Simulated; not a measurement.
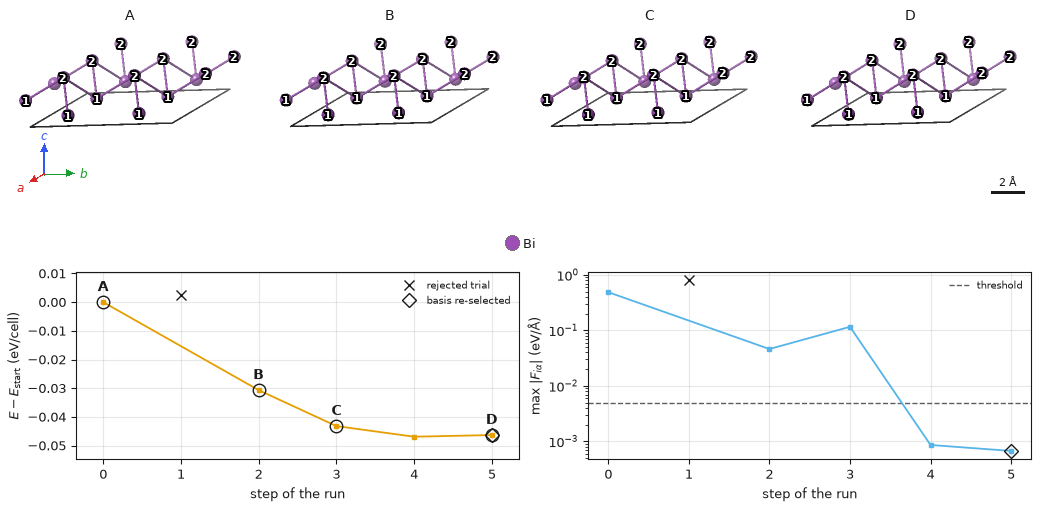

Frames of a relaxation of a slab of composition Bi, marked on the history of the run. A ball-and-stick model of the 2 × 2 repeat of the cell, outlined in the plane, without the vacuum, seen slightly off an axis.

Level of theory: DFT, LDA, plane waves, PAW.

Input file:
```yaml
crystal:
  lattice:
    - [4.3503262602, 0.0, 0.0]
    - [-2.1751631301, 3.7674930561, 0.0]
    - [0.0, 0.0, 27.0530695984]
  atoms:
    - { symbol: Bi, position: [0.3333333333, 0.6666666667, 0.3124841456] }
    - { symbol: Bi, position: [0.6666666667, 0.3333333333, 0.3760342028] }
  periodic: [true, true, false]
kpoints:
  mp_grid: { grid: [6, 6, 1] }
hamiltonian:
  xc: lda
scf:
  occupations: { method: fermi_dirac, width: 0.02 }
relax:
  f_tol: 0.005
  cell: {}
```

**Describe the path.**

After 3 accepted moves (5 points after the start) the energy has fallen by 46.3 meV per cell of the calculation. The largest force component goes from 0.49 to 0.00067 eV/Å. The line search rejected the trial step at point 1 of the run, counted from 0. The SCF was repeated once at an unchanged geometry on a basis and grid sized afresh for the cell, which shifted the energy by 0.6 meV per cell of the calculation at most. The largest moves relative to the cell and the layer's centre, 0.007 Å, are those of Bi1 and Bi2. Bi1 goes along the normal (+c). In the plane the drawn cell goes a 8.701 → 8.454 Å (−2.8 %), b 8.701 → 8.454 Å (−2.8 %). Among the contacts that change: Bi1–Bi2 3.044 → 2.977 Å. The run took 22 s on 1 × NVIDIA H100 80GB HBM3 with 2 threads of AMD EPYC 7R13 Processor (Zen 3) (shared host), peak memory 1.2 GiB. Energy changes below include the shifts from bases selected anew. From step 0 to 2: Bi atoms move most (0.02 Å), energy −30.7 meV per cell of the calculation. From step 2 to 3: Bi atoms move most (0.02 Å), energy −12.5 meV per cell of the calculation. From step 3 to 5: energy −3.1 meV per cell of the calculation.

```csv
step,"E − E(0), meV/atom","largest force component, eV/Å",note
0,0.00,0.4887,
1,1.32,0.7973,rejected
2,-15.34,0.0462,
3,-21.61,0.1161,
4,-23.46,0.0009,
5,-23.16,0.0007,"same geometry, new basis"
```
